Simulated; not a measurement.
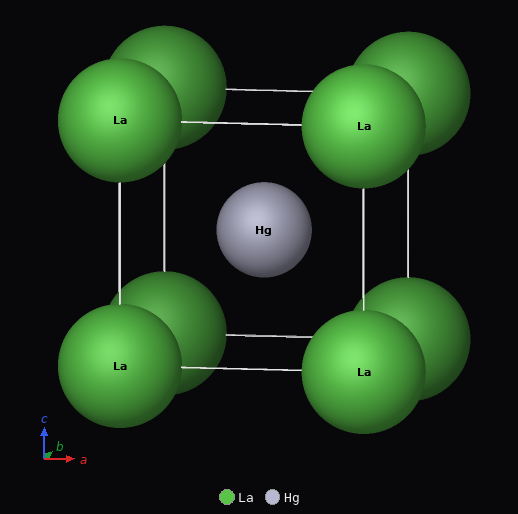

Spheres-only model, viewed slightly off an axis. The frame is the conventional unit cell; atoms at its boundary are shown with their periodic copies.

Size of the cell: a = 3.87 Å, b = 3.87 Å, c = 3.87 Å, α = 90.00°, β = 90.00°, γ = 90.00°.

**Determine the stoichiometry.**

LaHg. The cell holds 1 La, 1 Hg, counting shared atoms by their share.

**Name the space group.**

Pm-3m (No. 221), with La on 1a and Hg on 1b.

**What is the name of this structure type?**

Caesium chloride (CsCl, B2) type.

It goes back to a structure type known for this compound. The cell was then strained or its atoms displaced on purpose. The program was used for an electronic-structure calculation on it.

Run time: the r2SCAN single point behind this (2 atoms in its input) took 5.6 s of wall time on 2 threads of Arm Neoverse V1, with a peak memory of 0.49 GiB. The host was shared, so the time is rough. The program was a development build.
